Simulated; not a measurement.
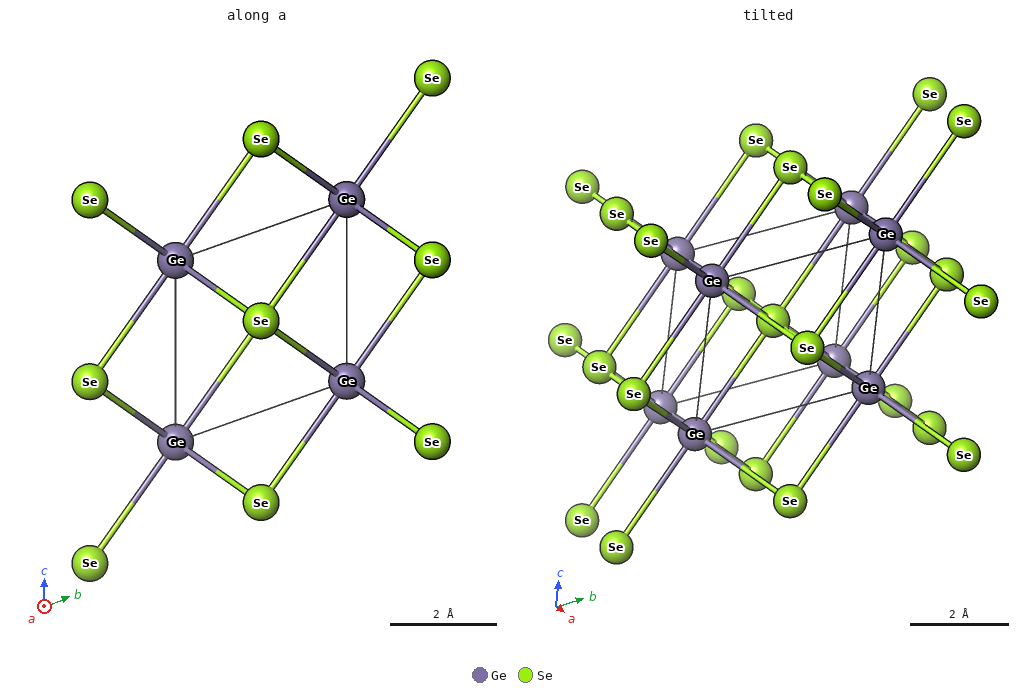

Ball-and-stick representation of a periodic structure, projected along the a axis and slightly off an axis. The outline marks the simulation cell. A few atoms beyond the faces are included.

Full input:
```yaml
crystal:
  lattice:
    - [0.011430955, 2.8223215175, 2.8223215175]
    - [2.8223215175, 0.011430955, 2.8223215175]
    - [2.8223215175, 2.8223215175, 0.011430955]
  atoms:
    - { symbol: Ge, position: [0.0, 0.0, 0.0] }
    - { symbol: Se, position: [0.5, 0.5, 0.5] }
kpoints:
  mp_grid: { grid: [8, 8, 8] }
  band_path:
    path:
      - [0.0, 0.0, 0.0]
      - [0.5, 0.0, 0.5]
      - [0.625, 0.25, 0.625]
      - [0.375, 0.375, 0.75]
      - [0.5, 0.5, 0.5]
      - [0.5, 0.25, 0.75]
    npoints: 1
hamiltonian:
  xc: r2scan
scf:
  occupations: { method: fermi_dirac, width: 0.02 }
  n_extra_bands: 4
output:
  forces: true
  stress: true
  eigenvalues: true
```

Level of theory and settings: DFT, r2SCAN, plane waves, PAW, cutoff 500 eV, Brillouin-zone sampling on an 8×8×8 mesh, Fermi-Dirac smearing of 0.02 eV, no spin polarisation.

Question: Is the electronic structure metallic or gapped?

Answer: A metal: bands cross the Fermi level.

Question: Would the cell expand or shrink if it could?

Answer: The computed pressure is -0.4 GPa (stretched: it would shrink).

The model was built from a structure type filled with these elements by a generator (whether the compound takes this form wasn't checked). The cell was then strained or its atoms displaced on purpose. An electronic-structure calculation with the program was run on it.

Cost: the r2SCAN single point behind this (2 atoms in its input) took 2.6 s (wall time) on 4 threads (processor not recorded). The program was a development build.
